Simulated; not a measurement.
Single-point calculation of AlGa3N4 (part 2 of 2)

Continued. System: AlGa3N4 (8 atoms in the cell). Method: DFT, HSE06, plane waves, PAW, no spin polarisation; cutoff 420 eV, 4×4×4 k-mesh, fixed occupations. The structure was built on a prototype by a generator; it need not be a known phase. The geometry comes from this level: r2SCAN.

Geometry of the input (Å; fractional positions):
```
3.1587  0.0000  0.0000
0.0000  3.1587  4.4635
0.0000  -3.1587  4.4635
Al 0.0000  0.0003  0.0003
Ga 0.5000  0.0005  0.4996
Ga 0.5000  0.4996  0.0005
Ga 0.0000  0.4997  0.4997
N  0.5000  0.1197  0.1197
N  0.0000  0.1224  0.6329
N  0.0000  0.6329  0.1224
N  0.5000  0.6249  0.6249
```

Output, continued
```
--- Stress (GPa, compression-positive) ---
        0.077064       0.000000       0.000000
        0.000000      -0.232646       0.000000
        0.000000       0.000000      -0.333833
  P = ⅓ Tr σ = -0.1631 GPa (-1.631 kbar)
--- Band table (eV; the first three rows and the last of 21) ---
  k-point 0: bands = ["-9.0013", "-8.4586", "-8.1990", "-8.0298", "-7.2125", "-7.2009", "-7.1893", "-7.1332", "-7.0842", "-7.0649", "-7.0425", "-6.9177", "-6.9090", "-6.9054", "-6.8951", "-6.8401", "-5.5596", "-5.4477", "-4.7892", "0.8362", "1.0490", "2.0470", "5.5284", "5.5416", "7.1168", "7.1780", "7.3741", "7.4509", "8.2615", "8.2695", "8.3057", "11.8263", "12.8014", "14.6985", "15.2178", "16.9907", "18.8850"]
  k-point 1: bands = ["-8.8453", "-8.4543", "-8.2085", "-8.0223", "-7.1973", "-7.1884", "-7.1444", "-7.1269", "-7.0900", "-7.0491", "-7.0428", "-6.9294", "-6.9275", "-6.9125", "-6.9086", "-6.8472", "-5.9929", "-5.4499", "-4.9281", "1.2895", "1.9499", "2.3690", "4.9992", "5.7474", "6.4399", "6.8238", "6.9351", "7.3790", "7.4477", "8.1436", "8.1564", "12.9056", "13.5993", "14.8333", "15.8366", "17.3759", "17.9286"]
  k-point 2: bands = ["-8.6280", "-8.4772", "-8.2303", "-8.0127", "-7.1828", "-7.1816", "-7.1183", "-7.1132", "-7.0474", "-7.0453", "-6.9769", "-6.9422", "-6.9186", "-6.9131", "-6.8540", "-6.8525", "-6.6534", "-5.3896", "-5.0630", "1.9794", "2.3178", "3.9712", "4.5500", "5.0220", "5.2145", "6.2276", "6.4188", "7.5251", "7.5834", "7.9456", "7.9639", "14.1617", "14.3568", "15.1744", "15.2064", "17.8491", "18.1496"]
  k-point 20: bands = ["-8.4742", "-8.3291", "-8.1668", "-7.8438", "-7.1555", "-7.1310", "-7.1051", "-7.0471", "-7.0336", "-7.0146", "-6.9661", "-6.9037", "-6.9006", "-6.8484", "-6.8460", "-5.6983", "-5.3023", "-4.8781", "-4.7601", "0.8325", "1.0163", "1.7510", "2.3386", "5.5250", "5.5528", "5.5677", "5.5874", "7.1815", "7.2674", "7.3987", "7.4529", "12.7210", "12.7507", "14.6888", "15.1262", "16.2504", "17.5308"]
```

File bands.tsv
```
# k_distance	band_0	band_1	band_2	band_3	band_4	band_5	band_6	band_7	band_8	band_9	band_10	band_11	band_12	band_13	band_14	band_15	band_16	band_17	band_18	band_19	band_20	band_21	band_22	band_23	band_24	band_25	band_26	band_27	band_28	band_29	band_30	band_31	band_32	band_33	band_34	band_35	band_36
# fermi_ev = 8.305744
# lock_threshold_ev = 1e-6
# [0, 0, 0] at k_distance = 0.000000
# [0, 0.5, 0.5] at k_distance = 0.703841
# [0, 0.6247957936, 0.3752042064] at k_distance = 0.952077
# [0, 0.3752042064, -0.3752042064] at k_distance = 1.814338
# [0.5, 0, 0] at k_distance = 3.057805
# [0.5, 0.3752042064, -0.3752042064] at k_distance = 3.804138
# [0.5, 0.6247957936, 0.3752042064] at k_distance = 4.666399
# [0.5, 0.5, 0.5] at k_distance = 4.914635
# [0, 0.5, 0] at k_distance = 6.080970
# levels_relative_to = fermi_ev
# free_energy_ev = -13429.782877
# largest_residual_norms_ev = 4.698e-4 5.460e-4 5.829e-4 5.469e-4 1.205e-3 1.186e-3 1.103e-3 1.057e-3 9.826e-4 1.174e-3 1.487e-3 1.475e-3 1.152e-3 1.137e-3 1.163e-3 1.054e-3 6.099e-4 6.269e-4 6.318e-4 4.666e-4 5.507e-4 8.463e-4 8.136e-4 1.715e-3 1.052e-3 9.703e-4 1.119e-3 1.131e-3 1.014e-3 1.278e-3 1.279e-3 1.013e-3 1.773e-3 9.808e-4 1.459e-3 1.288e-3 1.687e-3
0.000000	-17.307016	-16.764345	-16.504784	-16.335543	-15.518214	-15.506617	-15.495010	-15.438912	-15.389920	-15.370597	-15.348265	-15.223445	-15.214769	-15.211120	-15.200875	-15.145831	-13.865298	-13.753465	-13.094951	-7.469574	-7.256790	-6.258759	-2.777339	-2.764175	-1.188920	-1.127781	-0.931667	-0.854820	-0.044228	-0.036222	0.000000	3.520527	4.495623	6.392797	6.912095	8.684917	10.579254
0.703841	-16.849234	-16.745474	-16.498281	-16.295083	-15.436594	-15.427901	-15.425653	-15.411449	-15.391187	-15.364981	-15.294837	-15.270323	-15.259685	-15.214118	-15.180636	-15.033602	-14.795261	-14.052469	-13.882136	-5.730774	-5.383303	-3.949720	-3.370481	-3.357164	-3.172621	-1.820391	-1.688322	-1.391962	-1.379130	-1.066105	-0.945384	6.167082	6.291170	8.454670	8.568833	8.942391	9.197578
0.952077	-16.854462	-16.747531	-16.514671	-16.300222	-15.452591	-15.444222	-15.432021	-15.428823	-15.365075	-15.333335	-15.321669	-15.265265	-15.248677	-15.215476	-15.175684	-14.980382	-14.716388	-14.582471	-13.338027	-5.944751	-4.683874	-4.343038	-4.299600	-3.745782	-2.209848	-1.834179	-1.608543	-1.511559	-1.404302	-1.316944	-0.514714	6.539423	6.640411	7.190432	7.629023	9.443364	9.583924
1.814338	-16.854462	-16.747531	-16.514671	-16.300222	-15.452591	-15.444222	-15.432021	-15.428823	-15.365075	-15.333335	-15.321669	-15.265265	-15.248677	-15.215476	-15.175684	-14.980382	-14.716388	-14.582471	-13.338027	-5.944751	-4.683874	-4.343038	-4.299600	-3.745782	-2.209848	-1.834179	-1.608543	-1.511559	-1.404302	-1.316944	-0.514714	6.539423	6.640411	7.190432	7.629023	9.443364	9.583924
3.057805	-16.755515	-16.588517	-16.471024	-16.190358	-15.440069	-15.418857	-15.409582	-15.374781	-15.331030	-15.306213	-15.273347	-15.268433	-15.233053	-15.231167	-15.197979	-14.148537	-13.875817	-12.971917	-12.901847	-5.808498	-5.776990	-5.706085	-5.035971	-4.177711	-3.886180	-3.706617	-3.696503	-3.358719	-3.350244	-1.163531	-0.929721	7.442572	7.448692	8.475147	8.624470	8.805560	9.199088
3.804138	-16.769856	-16.615481	-16.478047	-16.144165	-15.454536	-15.420005	-15.393848	-15.361710	-15.342474	-15.327028	-15.301980	-15.228405	-15.210625	-15.165793	-15.155159	-13.941166	-13.537181	-13.306085	-13.186125	-7.288239	-7.092113	-6.255962	-5.714361	-2.865817	-2.830552	-2.795848	-2.753189	-1.786460	-1.631243	-1.210036	-1.103901	4.955461	4.975284	7.116520	7.495721	8.274652	9.378819
4.666399	-16.769856	-16.615481	-16.478047	-16.144165	-15.454536	-15.420005	-15.393848	-15.361710	-15.342474	-15.327028	-15.301980	-15.228405	-15.210625	-15.165793	-15.155159	-13.941166	-13.537181	-13.306085	-13.186125	-7.288239	-7.092113	-6.255962	-5.714361	-2.865817	-2.830552	-2.795848	-2.753189	-1.786460	-1.631243	-1.210036	-1.103901	4.955461	4.975284	7.116520	7.495721	8.274652	9.378819
4.914635	-16.779976	-16.634846	-16.472546	-16.149548	-15.461286	-15.436725	-15.410872	-15.352865	-15.339299	-15.320302	-15.271856	-15.209467	-15.206353	-15.154172	-15.151729	-14.004051	-13.608007	-13.183801	-13.065822	-7.473262	-7.289488	-6.554749	-5.967128	-2.780697	-2.752977	-2.738084	-2.718358	-1.124265	-1.038387	-0.907053	-0.852884	4.415252	4.444989	6.383049	6.820491	7.944652	9.225040
6.080970	-16.933734	-16.782904	-16.536033	-16.318436	-15.488573	-15.487334	-15.424003	-15.418936	-15.353150	-15.351028	-15.282674	-15.247904	-15.224372	-15.218810	-15.159732	-15.158278	-14.959138	-13.695299	-13.368761	-6.326362	-5.987911	-4.334532	-3.755762	-3.283782	-3.091201	-2.078119	-1.886991	-0.780639	-0.722357	-0.360161	-0.341854	5.855963	6.051099	6.868678	6.900660	9.543382	9.843897
```

File v_z.tsv
```
# z_ang	v_es[eV]	v_tot[eV]
# format = dft-planar-average/11
# xc	hse06
# density_cutoff_ev	1680
# datasets	Al=:simpson_from_first_knot:soft:fock:shift=0	Ga=:simpson_from_first_knot:soft:fock:shift=0	N=:simpson_from_first_knot:soft:fock:shift=0
# lattice	3.158699248	0.000000000	0.000000000
# lattice	0.000000000	3.158746351	4.463497518
# lattice	0.000000000	-3.158746351	4.463497518
# sites	8
# site	13	0.000000000	0.000000000	0.003068413
# site	31	1.579349624	-1.576674671	2.232031802
# site	31	1.579349624	1.576674671	2.232031802
# site	31	0.000000000	0.000000000	4.460411829
# site	7	1.579349624	0.000000000	1.068703871
# site	7	0.000000000	-1.612367906	3.371416767
# site	7	0.000000000	1.612367906	3.371416767
# site	7	1.579349624	0.000000000	5.578406339
0.000000	3.012740e0	-7.174367e0
0.136703	1.650085e0	-8.935695e0
0.273407	1.193642e-1	-1.068030e1
0.410110	-1.085587e0	-1.188796e1
0.546813	-1.443024e0	-1.204186e1
0.683517	-6.216493e-1	-1.088711e1
0.820220	1.359411e0	-8.519678e0
0.956923	4.070525e0	-5.348604e0
1.093627	6.863404e0	-2.020375e0
1.230330	9.212094e0	9.041874e-1
1.367033	1.075019e1	2.982803e0
1.503737	1.122268e1	3.863247e0
1.640440	1.085665e1	3.695791e0
1.777144	9.871124e0	2.740865e0
1.913847	8.365473e0	1.211881e0
2.050550	6.750221e0	-6.684234e-1
2.187254	5.359846e0	-2.672968e0
2.323957	4.316321e0	-4.434990e0
2.460660	3.574165e0	-5.847265e0
2.597364	3.041984e0	-6.963883e0
2.734067	2.341283e0	-8.155038e0
2.870770	1.195781e0	-9.667747e0
3.007474	-1.433505e-1	-1.120123e1
3.144177	-1.218163e0	-1.227891e1
3.280880	-1.551400e0	-1.242343e1
3.417584	-8.052414e-1	-1.134448e1
3.554287	1.054073e0	-9.058729e0
3.690990	3.660667e0	-5.954099e0
3.827694	6.406168e0	-2.647982e0
3.964397	8.815800e0	3.375541e-1
4.101100	1.053600e1	2.606362e0
4.237804	1.122363e1	3.746057e0
4.374507	1.094836e1	3.749641e0
4.511210	1.000908e1	2.942488e0
4.647914	8.584442e0	1.524572e0
4.784617	7.051684e0	-1.587247e-1
4.921321	5.783897e0	-1.844783e0
5.058024	4.904511e0	-3.390429e0
5.194727	4.335954e0	-4.660327e0
5.331431	3.863122e0	-5.775600e0
```

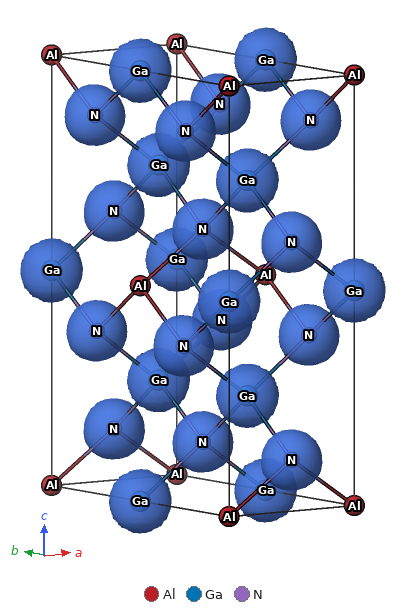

Isosurface of the valence charge density (pseudo) at 1.5 e/Å³ (blue), seen at an oblique angle. Sticks mark near contacts. The outline is the cell set on symmetry axes. At this value the density breaks into separate islands; it holds about 60 % of the electrons treated as valence (semicore included). It is pinched off along the Al–N (1.89 Å) and Ga–N (1.94 Å) contacts. On the grid the lowest density along these lines, outside the cores, is 0.58 e/Å³ (Al–N, 1.89 Å) and 0.74 e/Å³ (Ga–N, 1.94 Å). The plotted fields are those of the smooth pseudo-waves, so they aren't physical inside the PAW spheres.

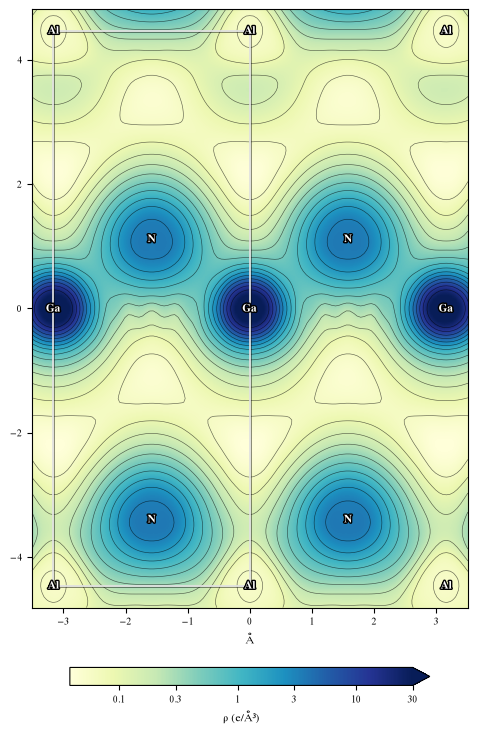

Valence charge density (pseudo) on the (010) plane of the conventional cell. Al–N (1.91 Å): ρ is about 0.68 e/Å³ halfway. Ga–N (1.94 Å): ρ at the midpoint is about 0.77 e/Å³. Away from the nuclei the density in this plane falls to 0.04 e/Å³ at its lowest.

Cost: the HSE06 single point behind this (8 atoms in its input) took 57 s (wall time) on one NVIDIA H100 GPU, with 2 threads of AMD EPYC 7R13 (Zen 3). The host was shared, and the program was a development build.
